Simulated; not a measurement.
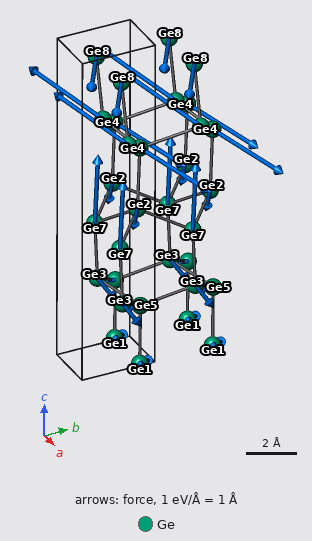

Starting geometry of a crystal of Ge (a generated structure, set up in P1) (coarse preliminary run) with the computed forces as blue arrows. Style: ball-and-stick. Shown: the cell of the calculation, repeated 2 × 2 × 1 with one cell outlined, slightly off an axis.

Computed with an electronic-structure code, DFT PBE, scalar-relativistic, plane waves, PAW. Set-up: plane-wave cutoff 420 eV; k-point mesh 6 × 6 × 2; occupations gaussian; smearing width 0.2 eV; no spin polarisation; cell and atoms relaxed; force threshold 0.025 eV/Å; at most 60 steps.

Is this structure relaxed? If not, where do the atoms go?

Answer. It isn't relaxed: the largest force vector, on a Ge atom, is 4.62 eV/Å. The final displacements follow the starting forces only in part (cosine between the two patterns 0.74). The energy falls by 211 meV per atom in 3 accepted moves (4 points after the start). Largest force component: 3.9 eV/Å at the start, 0.0064 eV/Å at the end. Pressure: 3.34 GPa at the start and −0.05 GPa at the end. At 1 point the geometry stayed and the basis and grid were re-selected for the new cell (energy shift of 0.1 meV per atom at most each time). The largest move relative to the cell is that of a Ge atom, 0.27 Å along [1 2 1]. The drawn cell changes as follows: a 4.030 → 4.073 Å (+1.1 %), b 4.110 → 4.072 Å (−0.9 %), c 13.179 → 13.342 Å (+1.2 %), α 90.4° → 90.0°, β 89.7° → 90.0°, γ 120.2° → 120.0°; the volume changes by +1.6 %. Some distances before and after: Ge–Ge 2.818 → 2.494 Å, Ge–Ge 2.178 → 2.494 Å, Ge–Ge 2.256 → 2.494 Å, Ge–Ge 2.299 → 2.506 Å. Among the angles between lasting bonds that change: Ge–Ge–Ge 121.8° → 109.5°, Ge–Ge–Ge 119.8° → 109.4°, Ge–Ge–Ge 119.5° → 109.4°. The space group (tolerance 0.01 Å) goes from P1 (No. 1) to P6_3/mmc (No. 194).

The PBE cell relaxation behind this (8 atoms in its input) took 4.5 min on one thread of Arm Neoverse V1, with a peak memory of 0.63 GiB. Command: `dft run input.yaml --threads 1 --pin off --max-ram 2560MiB --backend cpu --events-out ev --progress --plain --runs-dir out`. The host was shared with other jobs. The program was a development build.
